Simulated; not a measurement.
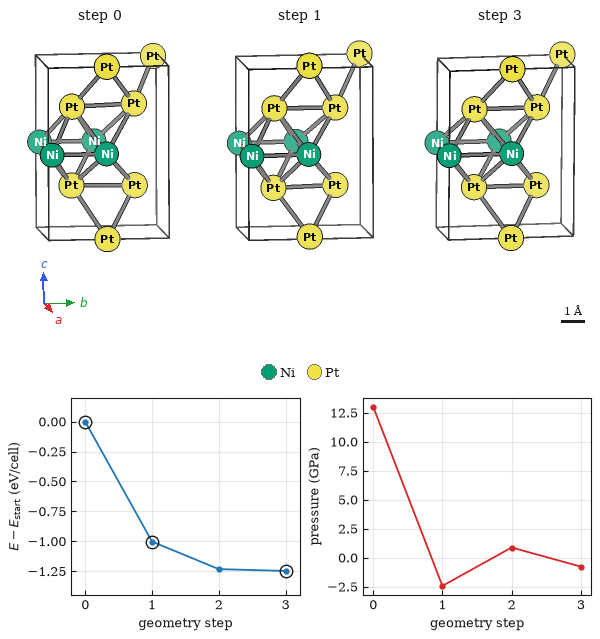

Frames of a relaxation of a crystal of NiPt$_{3}$ (a generated structure, set up in P1) (coarse preliminary run), marked on the history of the run. Style: ball-and-stick. Shown: the cell of the calculation, slightly off an axis.

The calculation used DFT PBE, scalar-relativistic, plane waves, PAW.

Input
```yaml
crystal:
  lattice:
    - [2.7584901063, 0.0114772916, -0.0261886162]
    - [0.0229545833, 5.3629733799, -0.0596187307]
    - [-0.0719341798, -0.0818795552, 7.6809146426]
  atoms:
    - { symbol: Ni, position: [0.0078617106, 0.0298884177, 0.4949931064], spin: 0.96 }
    - { symbol: Ni, position: [-0.0112601518, 0.4837091178, 0.4945294839], spin: 0.96 }
    - { symbol: Pt, position: [0.9574864861, 0.4920075369, -0.0021592089], spin: 0.24 }
    - { symbol: Pt, position: [0.0239326168, -0.026664952, -0.018191716], spin: 0.24 }
    - { symbol: Pt, position: [0.4856397109, 0.2439965728, 0.2761279585], spin: 0.38 }
    - { symbol: Pt, position: [0.528016831, 0.7650072024, 0.2738166447], spin: 0.38 }
    - { symbol: Pt, position: [0.5353985172, 0.2454356524, 0.7372790597], spin: 0.38 }
    - { symbol: Pt, position: [0.4729242792, 0.7666204521, 0.7436046717], spin: 0.38 }
basis:
  ecutwfc: 420
kpoints:
  mp_grid: { grid: [8, 4, 4] }
hamiltonian:
  xc: pbe
scf:
  occupations: { method: gaussian, width: 0.2 }
  lower_state_search: "off"
output:
  forces: true
  stress: true
  eigenvalues: true
  populations: true
magnetization:
  spin_polarized: true
relax:
  adjacent_minimum: "off"
  f_tol: 0.025
  max_steps: 60
  cell: { stress_tol: 0.25 }
```

Command:
```bash
dft run input.yaml --threads 1 --pin off --max-ram 2560MiB --backend cpu --events-out ev --progress --plain --runs-dir out
```

**What happens along the run?**

The run was cut off at its time limit before it had confirmed the relaxation, so the last structure need not be the relaxed one. The largest move relative to the cell is that of Pt4, 0.21 Å along [−3 3 2]. Largest moves by element: Pt 0.21 Å, Ni 0.17 Å. The volume changes by +2.7 %, with a 2.759 → 2.782 Å (+0.8 %), b 5.363 → 5.564 Å (+3.7 %), c 7.682 → 7.535 Å (−1.9 %), α 91.2° → 90.0°, β 91.1° → 90.0°, γ 89.5° → 90.0°. Among the contacts that change: Pt4–Pt8 2.467 → 2.826 Å, Ni1–Ni2 2.434 → 2.780 Å, Pt4–Pt5 3.061 → 2.827 Å, Pt4–Pt8 (another image) 2.593 → 2.826 Å. The space group (tolerance 0.01 Å) goes from P1 (No. 1) to P4/mmm (No. 123). Over 3 geometry steps the energy falls by 1.247 eV per cell of the calculation. The largest force component goes from 3.3 to 0.044 eV/Å. The pressure goes from 13.02 to −0.76 GPa. The run took 9.3 min on 1 thread of Intel(R) Xeon(R) 6975P-C (Granite Rapids), on a shared host, peak memory 1.1 GiB. From step 0 to 1: Pt4 moves most (0.20 Å), volume +4.1 %, energy −1.002 eV per cell of the calculation. From step 1 to 3: Ni1 moves most (0.15 Å), volume −1.4 %, energy −0.245 eV per cell of the calculation.
